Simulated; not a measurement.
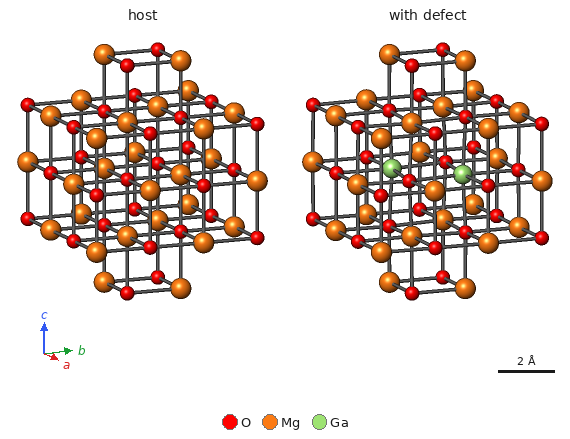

Left: perfect MgO. Right: the same region with a pair of point defects, after relaxing the atoms in a supercell of 64 sites. A ball-and-stick model of the atoms within 5.3 Å of one point, seen slightly off an axis.

These are results of DFT, PBEsol, PAW, plane waves, not measurements. Set-up: plane-wave cutoff 420 eV; k-point mesh 1 × 1 × 1; mesh shifted by (0.25, 0.25, 0.25); no spin polarisation. Fermi-Dirac smearing of 0.01 eV. The axes drawn are those of the host's conventional cell.

Question: What kind of defect was made?

Answer: Two magnesium atoms are replaced by gallium, the two sites 3.0 Å apart.

The charge state of the cell is 0.

Question: How does the lattice respond?

Answer: One site: in the host the Mg atom has 6 O at 2.11 Å; the Ga atom ends with 6 O at 2.14 to 2.25 Å. The other site: in the host the Mg atom has 6 O at 2.11 Å; the Ga atom ends with 6 O at 2.14 to 2.26 Å. Of the host's atoms, an oxygen atom moves furthest from its site, by 0.29 Å. The Ga atom itself moves about 0.11 Å from where it was put, the exact value depending on how a shift of the host is counted. The Ga atom itself moves about 0.11 Å from where it was put, the exact value depending on how a shift of the host is counted.

Limits of the set-up: the periodic images lie only 8.4 Å apart, so the values are limited by the cell's size.

Cost: the PBEsol relaxation behind this (64 atoms in its input) took 6.9 s (wall time) on one NVIDIA GB300 GPU, with 8 threads of Arm Neoverse V2. The command was `dft run in.yaml --threads 8 --pin off --max-ram 118750MiB --runs-dir r --events-out ev --progress --plain --backend cuda --devices 0,`. The machine was shared with other jobs. The program was a development build.
